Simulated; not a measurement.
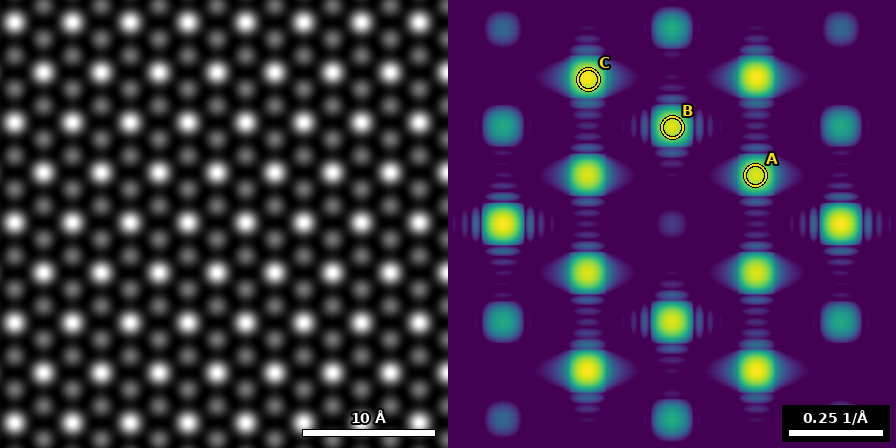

iDPC-like image of a crystal. Simulated as the projected potential of neutral atoms (B = 0.5 Å²) blurred by a 1.29 Å probe, the thin-sample limit of integrated differential phase contrast.

The right panel is the modulus of the image's Fourier transform on a logarithmic scale.

Question: Which lattice spacings do the marked spots stand for, and what angle do A and B enclose?

Answer: A: 3.8 Å, B: 3.8 Å, C: 2.2 Å; A and B enclose about 60°.

The crystal is BaGaGeH (P3m1, No. 156) along [001]; the spots are (-1 1 0), (-1 0 0) and (-1 -1 0). Structure: the geometry relaxed (final pressure about -2.5 GPa) with DFT, PAW plane waves, r2scan; the starting structure was generated, so it need not be a known form of this composition.

Cost: the run behind this (4 atoms in its input) took 87 s on 2 threads of Arm Neoverse V1, with a peak memory of 0.64 GiB. The host was shared, so the time is rough. The program was a development build.
